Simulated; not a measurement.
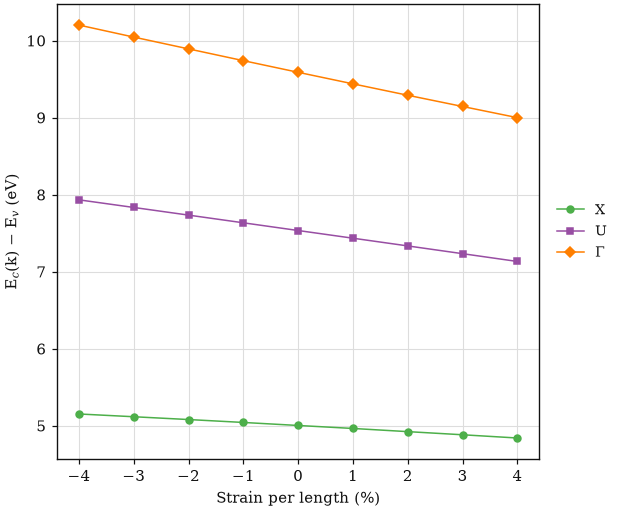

Lowest conduction level at each named k point, counted from the valence-band top at Γ. The names follow the standardised cell of this lattice; in reduced coordinates of the cell that was run, X is (−0.5, −0.5, 0) and U is (−0.375, −0.375, 0.25).

System: zincblende BN, space group F-43m, 2 atoms in the primitive cell, relaxed with r2SCAN; unstrained, cubic a = 3.610 Å. All lengths are scaled by the strain listed; symmetry fixes the atoms. Points keep the names and reduced coordinates of the unstrained primitive cell. Level of theory: r2SCAN, built-in PAW set, no spin polarisation, no spin-orbit coupling, 12×12×12 k mesh, 500 eV cutoff, fixed occupations.

### How does each level move from −4 % to +4 %?

X falls by 0.31 eV, U falls by 0.80 eV and Γ falls by 1.20 eV.

### Which of these conduction levels is lowest, and does that change?

The lowest is the one at X, over the whole range, so among these points the gap stays indirect.

### How fast do the levels move with strain?

Straight lines through the points have slopes of −39 at X, −100 at U and −150 at Γ (meV for each 1 % of strain).

The values:
| strain | X (eV) | U (eV) | Γ (eV) |
| --- | --- | --- | --- |
| −4 % | 5.15 | 7.93 | 10.20 |
| −3 % | 5.12 | 7.83 | 10.04 |
| −2 % | 5.08 | 7.73 | 9.89 |
| −1 % | 5.04 | 7.63 | 9.74 |
| 0 % | 5.00 | 7.53 | 9.59 |
| +1 % | 4.96 | 7.43 | 9.44 |
| +2 % | 4.92 | 7.33 | 9.29 |
| +3 % | 4.88 | 7.23 | 9.14 |
| +4 % | 4.84 | 7.13 | 9.00 |

The PAW data sets were made with another functional. LDA, GGA and most meta-GGA functionals understate gaps. The usual form of BN is layered hexagonal.

Run times: 9 timed runs behind this (r2SCAN single point; inputs of 2 atoms) took 0.93 to 3.5 s of wall time each (median 1 s), on 2 to 4 threads of AMD EPYC 7R13 (Zen 3) or Intel Xeon at 2.5 GHz (Skylake/Cascade Lake). Launch command of the longest: `dft run input.yaml --threads 4 --pin off --max-ram 4608MiB --backend cpu --events-out ev --progress --plain --runs-dir out`. The hosts were shared, so the times are rough. The program was a development build.
